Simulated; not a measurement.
**Ge3Si: single-point calculation**

The run: single-point calculation of Ge3Si (Pm-3m, 4 atoms in the cell). Method and program: DFT r2SCAN, scalar-relativistic, plane waves, PAW, no spin polarisation.

The structure was made by swapping elements on the sites of another compound; it need not be a known phase. It belongs to a series of runs on one base structure; here: Cu3Au (L1_2) type (Pm-3m, No. 221).

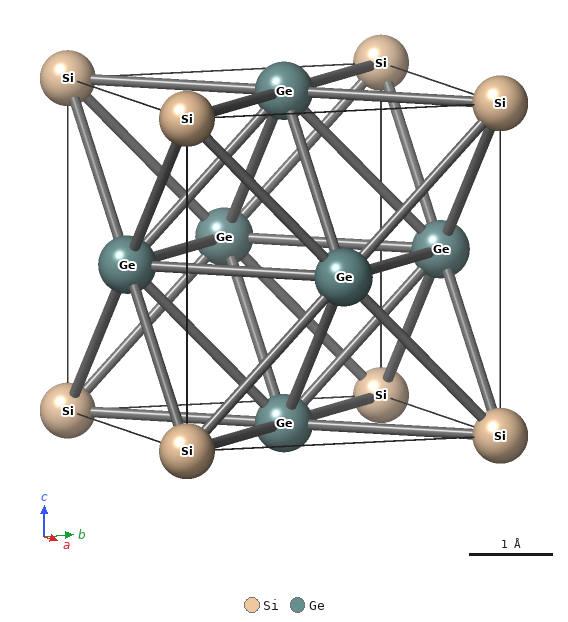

The input geometry (ball-and-stick view of the cell of the calculation, seen slightly off an axis). Near neighbours in the crystal (not all of them lie inside the picture): Si has 12 Ge at 2.87 Å; Ge has 8 Ge at 2.87 Å and 4 Si at 2.87 Å.

Input
```yaml
crystal:
  lattice:
    - [4.0528818138, 0.0, 0.0]
    - [0.0, 4.0528818138, 0.0]
    - [0.0, 0.0, 4.0528818138]
  atoms:
    - { symbol: Si, position: [0.0, 0.0, 0.0] }
    - { symbol: Ge, position: [0.0, 0.5, 0.5] }
    - { symbol: Ge, position: [0.5, 0.0, 0.5] }
    - { symbol: Ge, position: [0.5, 0.5, 0.0] }
basis:
  ecutwfc: 500
kpoints:
  mp_grid: { grid: [4, 4, 4] }
hamiltonian:
  xc: r2scan
scf:
  occupations: { method: gaussian, width: 0.1 }
  lower_state_search: "off"
output:
  forces: true
  stress: true
  eigenvalues: true
```

Run as:
```bash
dft run input.yaml --threads 1 --pin off --max-ram 2560MiB --backend cpu --events-out ev --progress --plain --runs-dir out
```

Log
```
Engine: dft, x86_64-unknown-linux-gnu
Pseudopotentials: kind: paw
Pseudopotential: Si, paw, valence charge 4, recommended cutoff 500 eV (meta_gga), Si.paw
Pseudopotential: Ge, paw, valence charge 14, recommended cutoff 500 eV (meta_gga), Ge.paw
Functional definition: r2SCAN
  parameter k0 = 0.174
  parameter k1 = 0.065
  parameter a1 = 4.9479
  exchange = r2scan_x(k0 = k0, k1 = k1, a1 = a1)
  correlation = r2scan_c
Crystal: 4 atoms, lattice volume = 66.572 Å³
Basis set: ecut = 500 eV, 1743 PW (Γ), exchange–correlation on 120×120×120 points (64 copies of the dense FFT grid, shifted against one another)
Bands: 28, of which v1, the nominal top of the filled ones, is band 23 counted from 1 (22 counted from 0)
Symmetry: 48 space group operations
Space group: Pm-3m (ITA 221), of the structure as read, at distance tolerance 4.1e-5 Å
k-points: 10 of 64
Non-local potential: Si, projectors of the file, l = 0: 2, l = 1: 2, l = 2: 2
Non-local potential: Ge, projectors of the file, l = 0: 2, l = 1: 2, l = 2: 3, l = 3: 1
PAW form: soft (Blöchl's): semilocal exchange-correlation on the pseudo side does not see the compensation charge
PAW frozen core: Si, regenerated for the run's functional (the file was generated under x = pbe(κ = 0.804, μ = 0.2195149727645171), c = pbe(β = 0.06672455060314922))
PAW frozen core: Ge, regenerated for the run's functional (the file was generated under x = pbe(κ = 0.804, μ = 0.2195149727645171), c = pbe(β = 0.06672455060314922))
PAW one-centre angular grid: Si, 302 points (default); XC on 160 Gauss nodes
PAW one-centre angular grid: Ge, 590 points (default); XC on 160 Gauss nodes
Initial density: superposition of atomic densities (neutral atoms: chi_scale 0, normalization atom), corrected by the library's trained network
Initial wavefunctions: pseudopotential atomic-orbital guess
Functional: x = r2scan, c = r2scan; τ floored in thin density (d = 2e-4 eV/Å³)
SCF iter   1: F=-13544.937803 eV  HF=-13544.946825 eV  |F-HF|=9.02e-3  |Δ(HF+E_count)|=         —  Δρ=5.77e-3  dr2=2.46e-2  dr2_τ=3.92e-3  ethr=1.77e-3  ⟨swp⟩=5.9  Hψ=1170  notcnv=0
preconditioner: auto → Resta (q_TF=auto, 2.565 Å⁻¹)  ε∞=3.0  [insulator: Δε(μ)=0.277 eV  Ē_g=21.834 eV  σ=0.100 eV  W_gap=0.50  n_scr=18 (ndim 8)  ℏωp=30.9 eV  f_vac=0.000  D(μ)=1.82/eV (n_scr^D=18)  ε∞_Penn≈3.0]
SCF iter   2: F=-13544.972329 eV  HF=-13544.971389 eV  |F-HF|=9.40e-4  |Δ(HF+E_count)|=   2.46e-2  Δρ=1.41e-3  dr2=1.05e-3  dr2_τ=6.68e-5  ethr=5.35e-5  ⟨swp⟩=2.0  Hψ=673  notcnv=0  defer=7
SCF iter   3: F=-13544.972939 eV  HF=-13544.972202 eV  |F-HF|=7.36e-4  |Δ(HF+E_count)|=   8.14e-4  Δρ=9.72e-4  dr2=5.17e-4  dr2_τ=5.69e-6  ethr=2.29e-6  ⟨swp⟩=2.0  Hψ=545  notcnv=0  defer=7
SCF iter   4: F=-13544.973171 eV  HF=-13544.973087 eV  |F-HF|=8.34e-5  |Δ(HF+E_count)|=   8.85e-4  Δρ=2.80e-4  dr2=5.48e-5  dr2_τ=4.47e-7  ethr=1.12e-6  ⟨swp⟩=2.0  Hψ=396  notcnv=0  defer=7
SCF iter   5: F=-13544.973198 eV  HF=-13544.973197 eV  |F-HF|=1.74e-6  |Δ(HF+E_count)|=   1.09e-4  Δρ=5.11e-5  dr2=1.43e-6  dr2_τ=8.89e-9  ethr=1.19e-7  ⟨swp⟩=2.0  Hψ=356  notcnv=0  defer=7
SCF iter   6: F=-13544.973199 eV  HF=-13544.973199 eV  |F-HF|=1.97e-8  |Δ(HF+E_count)|=   2.34e-6  Δρ=5.72e-6  dr2=2.49e-8  dr2_τ=1.99e-10  ethr=2.17e-10  ⟨swp⟩=6.2  Hψ=1349  notcnv=0
SCF 1 converged in 6 iterations: F = -13544.973199 eV  dr2 = 2.49e-8
  greatest PAW one-centre occupation: 0.998 electrons in one spin orbital (limit 2), on the Ge atom at site 1 (counted from 0), in its partial waves of l = 2
SCF converged after 6 iterations
Free energy (F): -13544.973199 eV
Harris-Foulkes:  -13544.973199 eV  (|F-HF|=1.97e-8)
Internal energy: -13544.964374 eV  (E = F + TS)
E sigma→0 (E₀):  -13544.968787 eV
Entropy (-TS):   -0.008825 eV (-2.206 meV/atom)
Fermi energy:    11.962911 eV
--- Per-component energies (eV) ---
  E_band       = -304.250489
  E_kinetic    = 374.019607
  E_local      = -6669.212226  (includes V_loc(G=0)·N_el)
  E_nonlocal   = 1274.846025
  E_hartree    = 2957.603062
  E_xc         = -261.253711
  E_vxc        = -258.690702  (∫ρ·V_xc dr)
  E_paw        = -6608.581764  (= ΣΔE_a)
  E_vpaw       = -955.075260  (= ΣTr[D̂ρ^β])
  E_aug_tail   = 0.000053  (compensation charges beyond the density's cutoff)
  E_vtau       = 14.658366  (kinetic-family band-sum trace: ∫τ·v_τ [+ j·A + Jᵃ·Aᵃ] dr)
  E_ewald      = -4609.051691
  E_core_change = -3.333730  (= ΣΔE_core)
  E_smearing   = -0.008825  (= −TS)
  E_closure    = -0.000000  (closes the sum)
  Σ components = -13544.973199   (vs F -13544.973199, Δ=0.00e0)
--- Forces (eV/Å), atoms counted from 1 ---
  atom   1  Si     0.00000000     0.00000000     0.00000000
  atom   2  Ge     0.00000000    -0.00000000    -0.00000000
  atom   3  Ge     0.00000000    -0.00000000    -0.00000000
  atom   4  Ge     0.00000000    -0.00000000    -0.00000000
  max |Σ_I F_I| component: 3.54e-29 eV/Å
--- Stress (GPa, compression-positive) ---
        9.829950       0.000000       0.000000
        0.000000       9.829950       0.000000
        0.000000      -0.000000       9.829950
  P = ⅓ Tr σ = 9.8299 GPa (98.299 kbar)
--- Band table (eV; the first three rows and the last of 10) ---
  k-point 0: bands = ["-13.5193", "-13.5193", "-13.5193", "-13.5062", "-13.4448", "-13.4448", "-13.3868", "-13.3868", "-13.3868", "-13.3520", "-13.3520", "-13.3117", "-13.2920", "-13.2920", "-13.2920", "-2.8086", "6.4232", "6.4232", "6.7841", "6.7841", "6.7841", "7.3262", "14.9383", "14.9383", "14.9383", "15.1432", "15.1432", "15.1432"]
  k-point 1: bands = ["-13.5146", "-13.4893", "-13.4893", "-13.4854", "-13.4417", "-13.4268", "-13.3914", "-13.3885", "-13.3885", "-13.3690", "-13.3517", "-13.3268", "-13.3253", "-13.3253", "-13.2920", "-2.2084", "2.6022", "6.8081", "7.4110", "7.4144", "7.4144", "11.8573", "12.2219", "12.2219", "12.7961", "12.9481", "15.6443", "15.6443"]
  k-point 2: bands = ["-13.5094", "-13.4569", "-13.4343", "-13.4276", "-13.4276", "-13.4045", "-13.4045", "-13.3992", "-13.3980", "-13.3964", "-13.3759", "-13.3759", "-13.3549", "-13.3480", "-13.2920", "-0.5611", "-0.2310", "7.3580", "7.9686", "9.2088", "9.2088", "9.3320", "9.3320", "11.1916", "11.4337", "17.0710", "17.4113", "17.4113"]
  k-point 9: bands = ["-13.4707", "-13.4667", "-13.4667", "-13.4667", "-13.4531", "-13.4531", "-13.4531", "-13.3700", "-13.3700", "-13.3700", "-13.3678", "-13.3678", "-13.3084", "-13.3084", "-13.3084", "3.4584", "3.4584", "3.4584", "4.5300", "5.3083", "5.3592", "5.3592", "5.3592", "19.9640", "19.9640", "19.9640", "20.3351", "20.3351"]
```

Summary

- outcome: converged
- space group (tolerance 0.01 Å): Pm-3m (221)
- electrons treated: 46
- free energy: −13544.9732 eV
- Fermi energy: 11.963 eV
- gap on the k-point mesh: none (metallic)
- pressure: 9.83 GPa
- largest force (length of the vector): under 0.001 eV/Å
- hardware: 1 thread of Intel Xeon (Granite Rapids), 192 GiB of memory available, shared host
- wall time: 1.8 s
- peak memory: 0.46 GiB

Remarks

The cell is under a pressure of 9.8 GPa at this level, so it is not at its volume of zero pressure.
